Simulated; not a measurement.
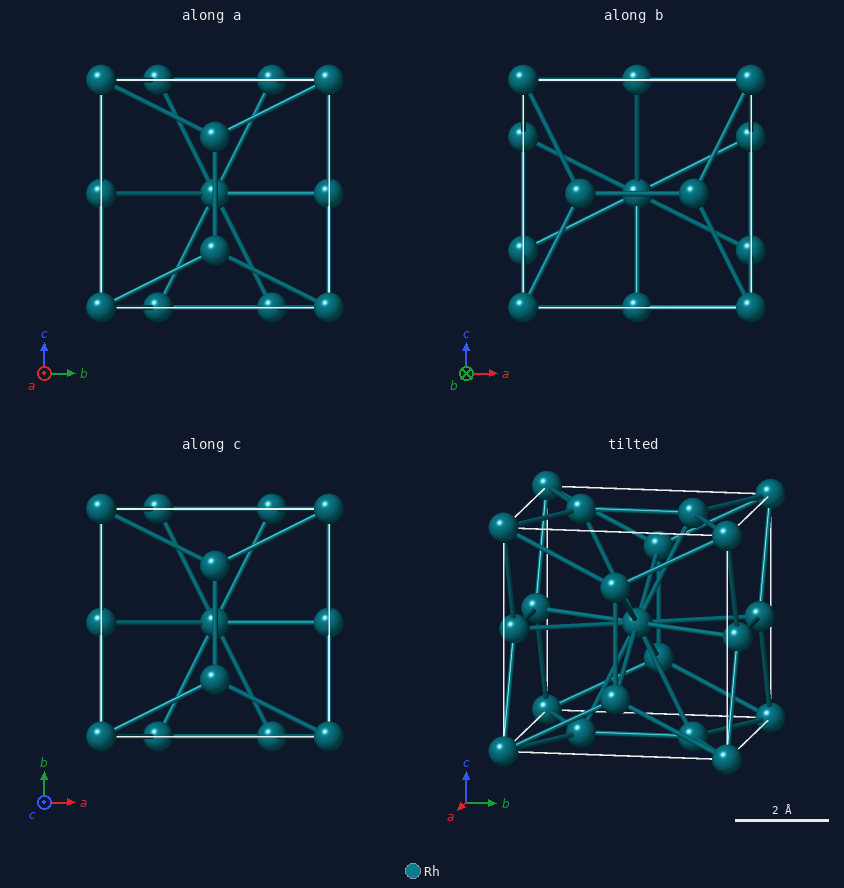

Structure drawing (ball-and-stick), viewed along the a axis, along the b axis, along the c axis and slightly off an axis. One conventional unit cell is framed, with atoms on its boundary repeated.

Lattice parameters: a = 4.9084 Å, b = 4.9084 Å, c = 4.9084 Å, α = 90.000°, β = 90.000°, γ = 90.000°.

Q: Reconstruct the structure as a CIF with its space group and independent sites.

A:
```cif
data_structure
_symmetry_space_group_name_H-M 'P m -3 n'
_symmetry_Int_Tables_number 223
_cell_length_a 4.9084
_cell_length_b 4.9084
_cell_length_c 4.9084
_cell_angle_alpha 90.000
_cell_angle_beta 90.000
_cell_angle_gamma 90.000
_cell_volume 118.25
loop_
_atom_site_label
_atom_site_type_symbol
_atom_site_symmetry_multiplicity
_atom_site_Wyckoff_symbol
_atom_site_fract_x
_atom_site_fract_y
_atom_site_fract_z
_atom_site_occupancy
Rh1 Rh 2 a 0.0000 0.0000 0.0000 1
Rh2 Rh 6 c 0.2500 0.0000 0.5000 1
```

The model was built from a structure type filled with this element by a generator (whether the element takes this form wasn't checked). Relaxation method: DFT, revPBE, plane waves (420 eV) with PAW, scalar-relativistic.

Run time: the revPBE relaxation behind this (8 atoms in its input) needed 20 s of wall time on 4 threads of Intel Xeon Platinum 8175M (Skylake/Cascade Lake), with a peak memory of 0.7 GiB. The host was shared with other jobs. The program was a development build.
